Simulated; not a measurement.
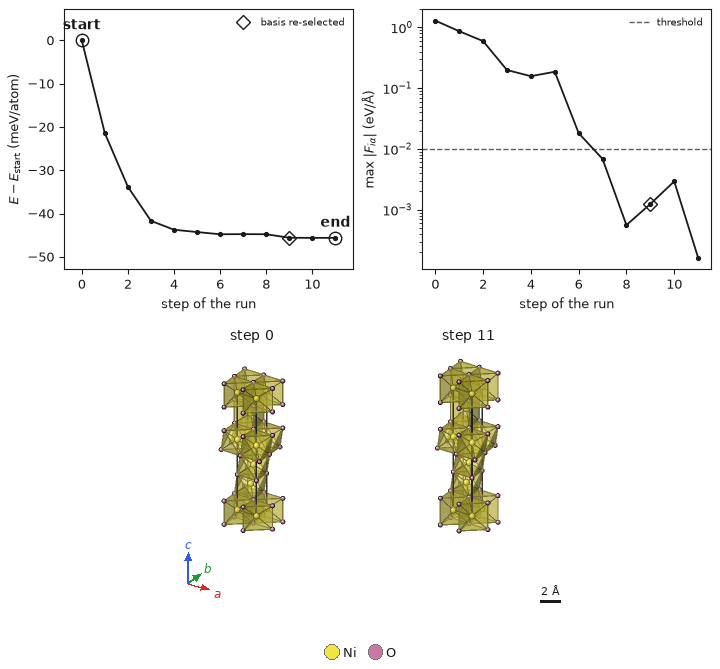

First and last geometry of a relaxation of a crystal of NiO (a generated structure, set up in P-3m1), with the history of the run. Style: polyhedral. Shown: the cell of the calculation, slightly off an axis.

Case: stacking ABCAB.

These are results of DFT PBE, scalar-relativistic, plane waves, PAW, not measurements.

The input:
```yaml
crystal:
  lattice:
    - [2.9809641168, 0.0, 0.0]
    - [-1.4904820584, 2.5815906529, 0.0]
    - [0.0, 0.0, 12.1758575212]
  atoms:
    - { symbol: Ni, position: [0.0, 0.0, 0.0], spin: 1.6 }
    - { symbol: O, position: [0.6666666667, 0.3333333333, 0.1], spin: 0.32 }
    - { symbol: Ni, position: [0.3333333333, 0.6666666667, 0.2], spin: 1.6 }
    - { symbol: O, position: [0.0, 0.0, 0.3], spin: 0.32 }
    - { symbol: Ni, position: [0.6666666667, 0.3333333333, 0.4], spin: 1.6 }
    - { symbol: O, position: [0.3333333333, 0.6666666667, 0.5], spin: 0.32 }
    - { symbol: Ni, position: [0.0, 0.0, 0.6], spin: 1.6 }
    - { symbol: O, position: [0.6666666667, 0.3333333333, 0.7], spin: 0.32 }
    - { symbol: Ni, position: [0.3333333333, 0.6666666667, 0.8], spin: 1.6 }
    - { symbol: O, position: [0.6666666667, 0.3333333333, 0.9], spin: 0.32 }
basis:
  ecutwfc: 420
kpoints:
  mp_grid: { grid: [12, 12, 4] }
hamiltonian:
  xc: pbe
scf:
  occupations: { method: gaussian, width: 0.1 }
output:
  forces: true
  stress: true
  eigenvalues: true
  populations: true
magnetization:
  spin_polarized: true
relax:
  adjacent_minimum: "off"
  f_tol: 0.01
  max_steps: 45
  cell: { stress_tol: 0.05 }
```

Run as
```bash
dft run input.yaml --threads 2 --pin off --max-ram 5120MiB --backend cpu --events-out ev --progress --plain --runs-dir out
```

What do the curves and the structures tell?

The run was cut off at its time limit before it had confirmed the relaxation, so the last structure need not be the relaxed one. Over 10 accepted moves (11 points after the start) the energy falls by 45.6 meV per atom. Largest force component: 1.3 eV/Å at the start, 0.00016 eV/Å at the end. Pressure: 0.35 GPa at the start and 0.00 GPa at the end. At 1 point the geometry stayed and the basis and grid were re-selected for the new cell (energy shift of 0.8 meV per atom at most each time). The largest moves relative to the cell, 0.23 Å, are those of O2 and O8. O8 goes along −c. By element the largest moves are O 0.23 Å, Ni 0.04 Å. Cell: a = b 2.981 → 2.927 Å (−1.8 %), c 12.176 → 12.702 Å (+4.3 %). Volume +0.5 %. Among the contacts that change: Ni1–O2 2.108 → 2.285 Å, Ni7–O8 2.108 → 1.999 Å, Ni5–O6 2.108 → 2.052 Å, Ni3–O4 2.108 → 2.162 Å. Bond angles that change, for instance: Ni9–O8–Ni9 90.0° → 79.7°, O2–Ni1–O2 90.0° → 79.7°, Ni7–O8–Ni9 180.0° → 170.0°. The space group stays P-3m1 (No. 164). Cost: 9.7 min on 2 threads of Arm Neoverse V2, on a shared host, peak memory 0.96 GiB.

```tsv
step	E − E(0), meV/atom	largest force component, eV/Å	pressure, GPa	volume, Å³/atom	note
0	0.00	1.2962	0.35	9.370	
1	-21.45	0.8669	-0.06	9.364	
2	-33.83	0.5962	0.30	9.334	
3	-41.68	0.1993	0.96	9.367	
4	-43.74	0.1577	-1.03	9.459	
5	-44.28	0.1866	0.67	9.397	
6	-44.79	0.0182	0.08	9.412	
7	-44.76	0.0068	-0.07	9.419	
8	-44.78	0.0006	0.00	9.416	
9	-45.59	0.0012	0.14	9.416	same geometry, new basis
10	-45.62	0.0029	0.02	9.421	
11	-45.62	0.0002	0.00	9.422
```
